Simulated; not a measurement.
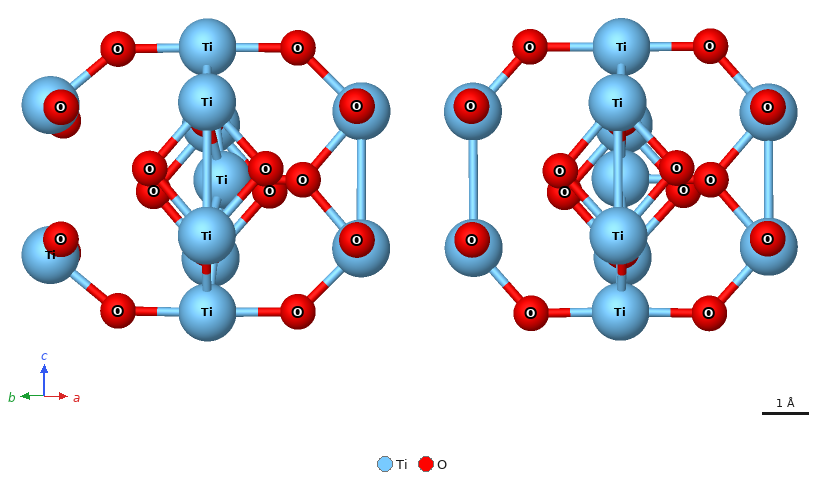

Two geometries of a defect cell of composition Ti24O47 (cell charge +1), drawn at one scale. One is the start of a relaxation, the other its converged end. The picture is a ball-and-stick view of the atoms within 4.2 Å of the atom that moves most (axes of the cell of the calculation (origin shifted)), seen from a free direction.

Method: DFT, PBEsol, PAW, plane waves. (plane-wave cutoff 420 eV; k-point mesh 1 × 1 × 1; mesh shifted by (0.25, 0.25, 0.25); collinear spin; atoms relaxed in a fixed cell; force threshold 0.03 eV/Å; at most 80 steps)

**Which one is relaxed?**

The left one is the relaxed one. The largest move is that of a Ti atom, 0.30 Å roughly along [1 −1 0]. By element the largest moves are Ti 0.30 Å, O 0.14 Å. The lattice vectors keep their values. Near-neighbour distances that change, for instance: Ti–Ti 2.997 → 3.298 Å, O–Ti 1.981 → 1.768 Å, O–Ti 1.937 → 2.017 Å, Ti–Ti 2.951 → 3.024 Å. Bond angles that change, for instance: Ti–O–Ti 132.4° → 128.1°, Ti–O–Ti 131.5° → 128.9°, Ti–O–Ti 129.2° → 131.8°. After 7 geometry steps the energy has fallen by 2.035 eV per cell of the calculation. The largest force component goes from 2.2 to 0.027 eV/Å. Cost: 12 s on 1 × NVIDIA GB200 with 8 threads of Arm Neoverse-V2, peak memory 2 GiB.

Limits of the set-up: the cell is charged, on a uniform background, and energies carry no finite-size correction.
